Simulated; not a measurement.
## Geometry relaxation of Si62C2 (part 2 of 2)

The same run, continued: Si62C2 (P1, 64 atoms in the cell); DFT, PBEsol, PAW, plane waves; cutoff 420 eV, 1×1×1 k-mesh, Fermi–Dirac smearing of 0.01 eV. The structure was built on a prototype by a generator.

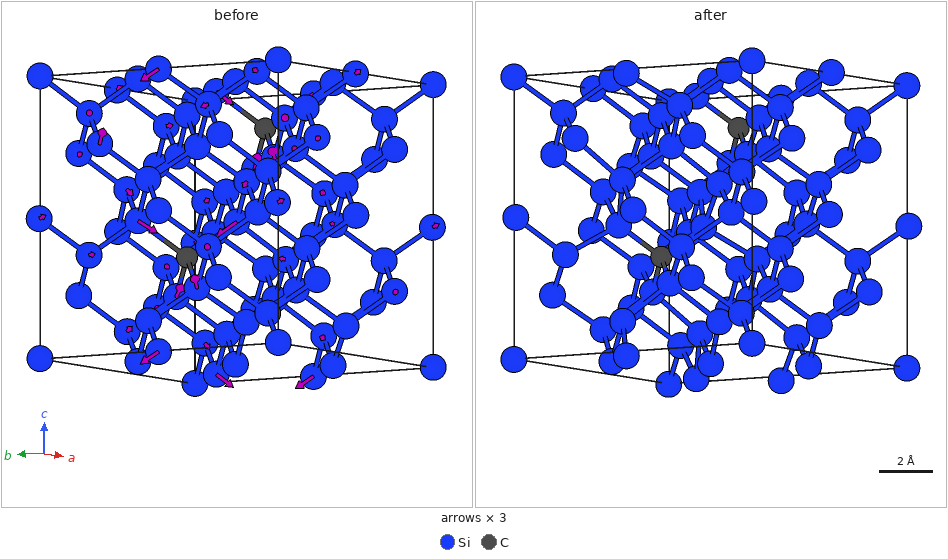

Figure 1. Before (left) and after (right) the relaxation, at one scale (ball-and-stick view of the cell of the calculation (origin shifted), seen at an oblique angle). The pink arrows give the displacements, magnified 3 times. After 5 geometry steps the energy has fallen by 65.5 meV per atom. The largest force component goes from 2.1 to 0.0038 eV/Å. Pressure: 1.23 GPa at the start and 0.00 GPa at the end. The atom that moves furthest relative to the cell is Si34 (0.34 Å). By element the largest moves are Si 0.34 Å, C 0.05 Å. The volume changes by −0.2 %, with a = b = c 10.753 → 10.747 Å (−0.1 %). Among the contacts that change: Si21–C64 2.359 → 2.019 Å, Si4–C63 2.337 → 2.019 Å, Si37–C64 2.326 → 2.019 Å, Si7–C64 2.277 → 2.019 Å. Among the angles that change: Si21–Si46–Si50 109.6° → 123.7°, Si4–Si45–Si37 111.0° → 123.7°, Si45–Si4–Si55 111.8° → 102.7°. The space group (tolerance 0.01 Å) goes from P1 (No. 1) to P-4m2 (No. 115). (Atoms are counted from 1 in the order of the input.)

```
SCF converged after 5 iterations
Free energy (F): -39017.408756 eV
Harris-Foulkes:  -39017.408756 eV  (|F-HF|=3.64e-11)
Internal energy: -39017.408756 eV  (E = F + TS)
E sigma→0 (E₀):  -39017.408756 eV
Fermi energy:    6.461783 eV
--- Per-component energies (eV) ---
  E_band       = 314.280961
  E_kinetic    = 2690.121317
  E_local      = -1976.325272  (includes V_loc(G=0)·N_el)
  E_nonlocal   = 1661.942265
  E_hartree    = 564.794789
  E_xc         = -3484.819178
  E_vxc        = -3022.191943  (∫ρ·V_xc dr)
  E_paw        = -31127.877553  (= ΣΔE_a)
  E_vpaw       = -168.855086  (= ΣTr[D̂ρ^β])
  E_aug_tail   = 0.000373  (compensation charges beyond the density's cutoff)
  E_ewald      = -7347.244460
  E_core_change = 1.998962  (= ΣΔE_core)
  E_smearing   = -0.000000  (= −TS)
  E_closure    = -0.000000  (closes the sum)
  Σ components = -39017.408756   (vs F -39017.408756, Δ=0.00e0)
--- Forces (eV/Å), atoms counted from 1 ---
  atom   1  Si    -0.00105548    -0.00053854    -0.00244191
  atom   2  Si    -0.00035307     0.00089367    -0.00091076
  atom   3  Si     0.00009819     0.00089498    -0.00170376
  atom   4  Si    -0.00137220    -0.00079270    -0.00249292
  atom   5  Si    -0.00018959     0.00006752     0.00023844
  atom   6  Si    -0.00103446     0.00048087    -0.00164781
  atom   7  Si    -0.00004428    -0.00123417    -0.00128454
  atom   8  Si    -0.00042376     0.00075122    -0.00016837
  atom   9  Si    -0.00077824     0.00046235     0.00010430
  atom  10  Si     0.00023908     0.00041144    -0.00071002
  atom  11  Si     0.00049889    -0.00021575    -0.00108163
  atom  12  Si     0.00065357     0.00010084    -0.00175112
  atom  13  Si     0.00026343     0.00033475     0.00013498
  atom  14  Si     0.00130900    -0.00043656    -0.00195065
  atom  15  Si     0.00169742     0.00028122    -0.00105874
  atom  16  Si     0.00083814     0.00076870    -0.00030611
  atom  17  Si     0.00044162     0.00011386    -0.00014952
  atom  18  Si    -0.00024661    -0.00033797     0.00001700
  atom  19  Si     0.00087780     0.00012630    -0.00051186
  atom  20  Si     0.00137763     0.00029059    -0.00078169
  atom  21  Si     0.00113376     0.00191851    -0.00291473
  atom  22  Si     0.00098318     0.00041158    -0.00002574
  atom  23  Si     0.00361430     0.00237670     0.00219843
  atom  24  Si    -0.00162465     0.00242414    -0.00049450
  atom  25  Si     0.00175168    -0.00195086    -0.00119476
  atom  26  Si    -0.00306424    -0.00356096     0.00383421
  atom  27  Si    -0.00215309     0.00269032    -0.00233298
  atom  28  Si     0.00198354     0.00171191     0.00171799
  atom  29  Si    -0.00195458    -0.00212159     0.00309013
  atom  30  Si     0.00273558    -0.00193092    -0.00119366
  atom  31  Si     0.00087848    -0.00060016     0.00164228
  atom  32  Si     0.00017092     0.00186015     0.00007634
  atom  33  Si    -0.00001273     0.00150873     0.00009654
  atom  34  Si     0.00255128    -0.00211754     0.00177549
  atom  35  Si    -0.00084551     0.00089498     0.00027406
  atom  36  Si     0.00090520    -0.00116633     0.00199898
  atom  37  Si     0.00077911    -0.00326622     0.00017235
  atom  38  Si     0.00062536     0.00090900     0.00034950
  atom  39  Si    -0.00076544     0.00006197    -0.00007265
  atom  40  Si     0.00018757     0.00034253     0.00062914
  atom  41  Si     0.00018557     0.00207086     0.00069562
  atom  42  Si    -0.00173430     0.00081358    -0.00102904
  atom  43  Si     0.00001183    -0.00041160     0.00050362
  atom  44  Si    -0.00038720     0.00056174     0.00003117
  atom  45  Si    -0.00010480     0.00083025     0.00089930
  atom  46  Si    -0.00007565     0.00033944     0.00085370
  atom  47  Si    -0.00240471     0.00013363     0.00116967
  atom  48  Si     0.00023315    -0.00131069    -0.00000980
  atom  49  Si     0.00100076    -0.00207228    -0.00029888
  atom  50  Si    -0.00336482     0.00157351     0.00208408
  atom  51  Si     0.00059354    -0.00135653     0.00012040
  atom  52  Si    -0.00278544     0.00068480     0.00099822
  atom  53  Si    -0.00271992     0.00186672     0.00060759
  atom  54  Si     0.00121216    -0.00210846    -0.00007897
  atom  55  Si     0.00184862     0.00253251     0.00199619
  atom  56  Si    -0.00117016     0.00065416    -0.00083014
  atom  57  Si    -0.00148301    -0.00323988     0.00351071
  atom  58  Si     0.00206980    -0.00249554    -0.00346979
  atom  59  Si    -0.00237324     0.00146297    -0.00165886
  atom  60  Si     0.00128360     0.00217549     0.00248026
  atom  61  Si     0.00175542    -0.00293644    -0.00281458
  atom  62  Si    -0.00100472    -0.00218304     0.00255122
  atom  63  C      0.00047456    -0.00067752    -0.00048236
  atom  64  C     -0.00173873     0.00027276     0.00100070
  max |Σ_I F_I| component: 1.01e-6 eV/Å
--- Stress (GPa, compression-positive) ---
        0.060127       0.000306       0.000069
        0.000306      -0.125011       0.000048
        0.000069       0.000048       0.060114
  P = ⅓ Tr σ = -0.0016 GPa (-0.016 kbar)
--- Band table (eV) ---
  k-point 0: bands = ["-6.4361", "-6.4358", "-4.8797", "-4.8797", "-4.8677", "-4.8676", "-4.7809", "-4.7808", "-4.0804", "-4.0803", "-3.0116", "-3.0114", "-2.9842", "-2.9841", "-2.8996", "-2.8995", "-2.8949", "-2.8948", "-2.8902", "-2.8901", "-2.8779", "-2.8778", "-2.8453", "-2.8451", "-2.8436", "-2.8436", "-2.8360", "-2.8358", "-2.8063", "-2.8061", "-2.7826", "-2.7824", "-0.6944", "-0.6942", "-0.3847", "-0.3846", "-0.2772", "-0.2772", "-0.2534", "-0.2534",
      "-0.0170", "-0.0169", "-0.0145", "-0.0143", "0.0233", "0.0234", "0.0308", "0.0309", "0.0531", "0.0532", "0.0705", "0.0707", "0.0997", "0.0999", "0.1047", "0.1049", "1.7630", "1.7631", "1.9476", "1.9478", "2.4202", "2.4203", "2.4909", "2.4910", "2.5330", "2.5331", "2.6159", "2.6160", "2.6747", "2.6748", "2.6868", "2.6869", "2.7703", "2.7704", "2.7715", "2.7716", "2.8009", "2.8010", "2.8544", "2.8545",
      "2.8563", "2.8563", "2.8877", "2.8877", "2.8944", "2.8944", "2.9536", "2.9539", "3.3523", "3.3525", "3.7947", "3.7948", "3.9696", "3.9696", "4.1133", "4.1135", "4.1575", "4.1577", "4.2116", "4.2117", "4.2155", "4.2156", "4.2726", "4.2727", "4.2842", "4.2843", "4.2960", "4.2960", "4.3523", "4.3523", "4.3592", "4.3593", "5.3995", "5.3995", "5.4756", "5.4757", "5.4996", "5.4999", "5.7282", "5.7283",
      "5.7428", "5.7429", "5.7657", "5.7658", "5.7852", "5.7853", "5.8457", "5.8458", "7.0777", "7.0780", "7.5820", "7.5822", "7.6586", "7.6588", "7.6632", "7.6633", "7.7407", "7.7410", "7.7917", "7.7918", "7.8677", "7.8678", "7.8942", "7.8943", "7.9328", "7.9328", "7.9331", "7.9332", "7.9618", "7.9621", "8.0368", "8.0369", "8.2936", "8.2937", "8.5052", "8.5053", "8.5430", "8.5432", "8.6320", "8.6322",
      "9.4779", "9.4783", "9.5536", "9.5538", "9.6189", "9.6191", "9.8568", "9.8569", "9.9589", "9.9591", "10.0237", "10.0238", "10.0626", "10.0626", "10.0634", "10.0636", "10.2911", "10.2914", "10.5789", "10.5791", "10.6338", "10.6339", "10.7242", "10.7242", "10.7585", "10.7585", "10.7897", "10.7898", "10.7960", "10.7961", "10.8805", "10.8807"]
--- Relaxed structure (5 steps of the walk, 5 accepted, 1 SCFs on fresh bases) ---
  F+E_penalty+E_count = -39017.40875610 eV   max|allowed force component| = 3.834e-3 eV/Å   (the final SCF, on the basis selected at the relaxed cell)
  cell:  # Å, volume = 1241.3076 Å³
    - [10.747145821915863, -3.2701260591042794e-113, 1.9418401839116673e-112]
    - [-3.2701260591042794e-113, 10.747145821915863, -1.2254422188215775e-112]
    - [1.9418401839116673e-112, -1.2254422188215775e-112, 10.747145821915863]
  atoms:
    - { symbol: Si, position: [-0.0024722511017373407, 0.9936654768405346, -0.002579446203290164] }
    - { symbol: Si, position: [0.9999099028734381, 1.000292035095871, 0.4998379232536638] }
    - { symbol: Si, position: [-0.0005360579367227592, 0.49993843553385, 0.9994313618526393] }
    - { symbol: Si, position: [0.016198482584589013, 0.517569618138447, 0.5160878570366892] }
    - { symbol: Si, position: [0.49991351686616076, 1.0003147631512366, -0.00017790073049412798] }
    - { symbol: Si, position: [0.497547728227587, 0.9936652270261026, 0.4973906582734811] }
    - { symbol: Si, position: [0.5161819954270118, 0.5175513718282879, 0.016072161757226467] }
    - { symbol: Si, position: [0.49948126482351857, 0.4999242139766423, 0.49941165134268417] }
    - { symbol: Si, position: [0.1251965621077128, 0.1250606826622334, 0.12501733679678767] }
    - { symbol: Si, position: [0.12509794105029207, 0.12503326091514386, 0.6251201007693921] }
    - { symbol: Si, position: [0.12509420499631455, 0.6250542892133443, 0.12512557793972248] }
    - { symbol: Si, position: [0.6251001936459016, 0.12504801341156724, 0.12512417620909627] }
    - { symbol: Si, position: [0.6251820791144943, 0.12506300597663997, 0.6250176047276993] }
    - { symbol: Si, position: [0.6250697021899065, 0.6250596564553271, 0.6251307785307153] }
    - { symbol: Si, position: [0.2527692299123663, 0.2564682587177041, 0.9973318580120979] }
    - { symbol: Si, position: [0.25034995604924526, 0.24973474455488803, 0.49985983048221805] }
    - { symbol: Si, position: [0.25078997130424535, 0.7501128023551701, 0.9994380294225109] }
    - { symbol: Si, position: [0.23415265246091926, 0.7325764232116604, 0.5159920085469056] }
    - { symbol: Si, position: [0.7503518022239349, 0.24976015075479893, -0.0001290589625968595] }
    - { symbol: Si, position: [0.7527986848662107, 0.25646969935877056, 0.49736550522569517] }
    - { symbol: Si, position: [0.7341257117698811, 0.7325411507128886, 1.0160416952358733] }
    - { symbol: Si, position: [0.7507704607045347, 0.7501084810971398, 0.49943619152796553] }
    - { symbol: Si, position: [0.3812248458372249, 0.3811304716107977, 0.12517368058482248] }
    - { symbol: Si, position: [0.36900687974433444, 0.3810921770629894, 0.6248705366290004] }
    - { symbol: Si, position: [0.38130542700324827, 0.8689417583831183, 0.12486423879093025] }
    - { symbol: Si, position: [0.3690193168217477, 0.8690220894608216, 0.6251511617461804] }
    - { symbol: Si, position: [0.8690231801285346, 0.3810885100313453, 0.12490735037975494] }
    - { symbol: Si, position: [0.8812500516494103, 0.3811557645500853, 0.6252014280044954] }
    - { symbol: Si, position: [0.8690018100932281, 0.8689962668595093, 0.12517611274271193] }
    - { symbol: Si, position: [0.8812676726138756, 0.868944835050088, 0.6248726608072205] }
    - { symbol: Si, position: [0.2528380524127485, -0.006331497606919541, 0.2526430084514871] }
    - { symbol: Si, position: [0.2503679023928916, 1.0002597070962667, 0.750290077431095] }
    - { symbol: Si, position: [0.25078218410530145, 0.4998960220956695, 0.25071907837306556] }
    - { symbol: Si, position: [0.2341247371073764, 0.517590731702692, 0.7339848102760793] }
    - { symbol: Si, position: [0.7503904326835585, 1.0002869010850386, 0.2502922863192376] }
    - { symbol: Si, position: [0.7528076361878491, -0.006332919449919622, 0.7526625757456402] }
    - { symbol: Si, position: [0.734154004449135, 0.5175854010143813, 0.2340187840245932] }
    - { symbol: Si, position: [0.7507816656575654, 0.499927790231541, 0.7507245531092716] }
    - { symbol: Si, position: [0.37516273037872094, 0.12383395694360082, 0.3750522896020048] }
    - { symbol: Si, position: [0.3751543702876296, 0.12626942440330838, 0.8750119520132041] }
    - { symbol: Si, position: [0.3751718104178623, 0.6257152418561118, 0.3750090314547811] }
    - { symbol: Si, position: [0.37515093655928416, 0.6243377260952437, 0.8750629313610597] }
    - { symbol: Si, position: [0.8751753907004683, 0.12627797805230553, 0.3750348854573963] }
    - { symbol: Si, position: [0.8751449594092607, 0.12382782205942997, 0.8750671263005674] }
    - { symbol: Si, position: [0.875154155997905, 0.6243476899180064, 0.37506553596470243] }
    - { symbol: Si, position: [0.8751666109934573, 0.6257519573263646, 0.8750246970192578] }
    - { symbol: Si, position: [0.9975615552482783, 0.25643320962012095, 0.25268116760429093] }
    - { symbol: Si, position: [-0.0001274018060868356, 0.2498539606881264, 0.7502994701612045] }
    - { symbol: Si, position: [-0.0005596734630082524, 0.7502358751396881, 0.250731065601719] }
    - { symbol: Si, position: [0.016221277381613886, 0.7325446602050157, 0.7340026146204545] }
    - { symbol: Si, position: [0.4998774988186428, 0.24987116613589663, 0.25029247742293137] }
    - { symbol: Si, position: [0.49754362180771294, 0.25643731979187273, 0.752667848353237] }
    - { symbol: Si, position: [0.5162281878683477, 0.7325175845931864, 0.23401121683871937] }
    - { symbol: Si, position: [0.4994210130372624, 0.7502426730347297, 0.7507306059973256] }
    - { symbol: Si, position: [0.12532553080879294, 0.38108804370646426, 0.3812147668278021] }
    - { symbol: Si, position: [0.12495084268679339, 0.3811958977207087, 0.8688967391052737] }
    - { symbol: Si, position: [0.12499005507801711, 0.8690439410563904, 0.3811309545066869] }
    - { symbol: Si, position: [0.12532812559109172, 0.8689494833088258, 0.8689680130364109] }
    - { symbol: Si, position: [0.6249889853909621, 0.3811723071930462, 0.3689126586153198] }
    - { symbol: Si, position: [0.625327405360244, 0.3810918439634319, 0.8811958903029458] }
    - { symbol: Si, position: [0.6253458186519746, 0.8689539414135379, 0.3689419211511452] }
    - { symbol: Si, position: [0.6249773678253893, 0.8690149618809645, 0.8811605538164999] }
    - { symbol: C, position: [0.1251822460668695, 0.6250895208725489, 0.6250106883256623] }
    - { symbol: C, position: [0.625193045854681, 0.6250440428553208, 0.12501965407712987] }
--- Löwdin populations: 64 sites ---
  site symbol       q [e]
     0     Si      3.9591
     1     Si      3.9686
     2     Si      3.9671
     3     Si      3.7168
     4     Si      3.9686
     5     Si      3.9591
     6     Si      3.7168
     7     Si      3.9671
     8     Si      3.9407
     9     Si      3.9674
    10     Si      3.9732
    11     Si      3.9674
    12     Si      3.9407
    13     Si      3.9732
    14     Si      3.9591
    15     Si      3.9686
    16     Si      3.9671
    17     Si      3.7169
    18     Si      3.9686
    19     Si      3.9591
    20     Si      3.7167
    21     Si      3.9671
    22     Si      3.9820
    23     Si      3.9820
    24     Si      3.9821
    25     Si      3.9820
    26     Si      3.9821
    27     Si      3.9820
    28     Si      3.9820
    29     Si      3.9821
    30     Si      3.9591
    31     Si      3.9686
    32     Si      3.9671
    33     Si      3.7168
    34     Si      3.9686
    35     Si      3.9591
    36     Si      3.7167
    37     Si      3.9671
    38     Si      3.9726
    39     Si      3.9726
    40     Si      4.0004
    41     Si      4.0005
    42     Si      3.9726
    43     Si      3.9726
    44     Si      4.0005
    45     Si      4.0005
    46     Si      3.9591
    47     Si      3.9686
    48     Si      3.9671
    49     Si      3.7168
    50     Si      3.9686
    51     Si      3.9591
    52     Si      3.7168
    53     Si      3.9671
    54     Si      3.9820
    55     Si      3.9820
    56     Si      3.9820
    57     Si      3.9820
    58     Si      3.9820
    59     Si      3.9820
    60     Si      3.9820
    61     Si      3.9820
    62      C      4.7369
    63      C      4.7369
  spilling = 0.008850 (of n_electrons = 256.000000)
```

**Summary**

| quantity | value |
| --- | --- |
| outcome | converged |
| space group (tolerance 0.01 Å) | P1 (1) → P-4m2 (115) |
| electrons treated | 256 |
| free energy | −39017.4088 eV |
| Fermi energy | 6.462 eV |
| pressure | 0.00 GPa |
| largest force (length of the vector) at the end | 0.006 eV/Å |
| final cell | a = 10.747 Å, b = 10.747 Å, c = 10.747 Å, α = 90.00°, β = 90.00°, γ = 90.00° |
| wall time | 90 s (CPU time 3.3 min) |
| peak memory | 1.9 GiB |

**Notes**

The k-point mesh may be coarse for a cell of this size, so the results may not be converged.

Hardware used: 7 threads of Arm Neoverse V2. The host was shared with other jobs. The program was a development build.
